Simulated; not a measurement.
Structure (in its standard cell), the end point of a relaxation with DFT, PBEsol, plane waves (420 eV) with PAW, scalar-relativistic; the starting structure was generated, so it need not be a known form of this composition:

```
Mo
1.0
     2.74889    0.00000    0.00000
    -1.37445    2.38061    0.00000
     0.00000    0.00000    9.52028
Mo
4
Direct
  0.00000 0.00000 0.00000
  0.00000 0.00000 0.50000
  0.33333 0.66667 0.25000
  0.66667 0.33333 0.75000
```

### Predict the [311] zone-axis pattern (200 kV, kinematic, B = 0.8 Å²).

The spots form an oblique net whose two shortest vectors correspond to d = 2.31 Å and 2.13 Å, 71.0° apart. They are 0 1 -1 and -1 1 2. The pattern has symmetry 2. A glide plane extinguishes reflections such as 1 -2 -1, 2 -1 -5; reflections such as 0 3 -3 are allowed by the space group but vanish because the atoms sit on special positions.

Strongest reflections with d > 0.80 Å, one of each family (|F|² from tabulated Gaussian fits of the electron scattering factors, times a small damping for the curvature of the Ewald sphere):

| hkl | d (Å) | I (strongest = 100) |
| --- | --- | --- |
| 1 -1 -2 | 2.129 | 100 |
| 1 1 -4 | 1.190 | 41 |
| 0 1 -1 | 2.310 | 39 |
| 1 0 -3 | 1.904 | 26 |
| 0 2 -2 | 1.155 | 21 |
| 2 0 -6 | 0.952 | 11 |

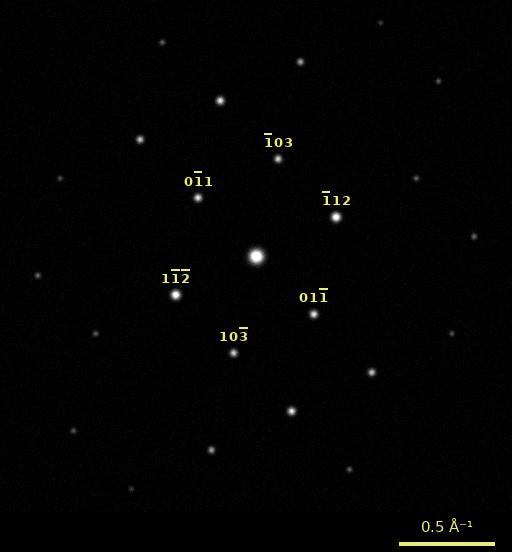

Calculated pattern, seen from the source side with [311] pointing towards the source.

Run time: the PBEsol relaxation behind this (4 atoms in its input) took 20 s of wall time on 2 threads of Arm Neoverse V1. Launch command: `dft run input.yaml --threads 2 --pin off --max-ram 5120MiB --backend cpu --events-out ev --progress --plain --runs-dir out`. The host was shared, so the time is rough. The program was a development build.
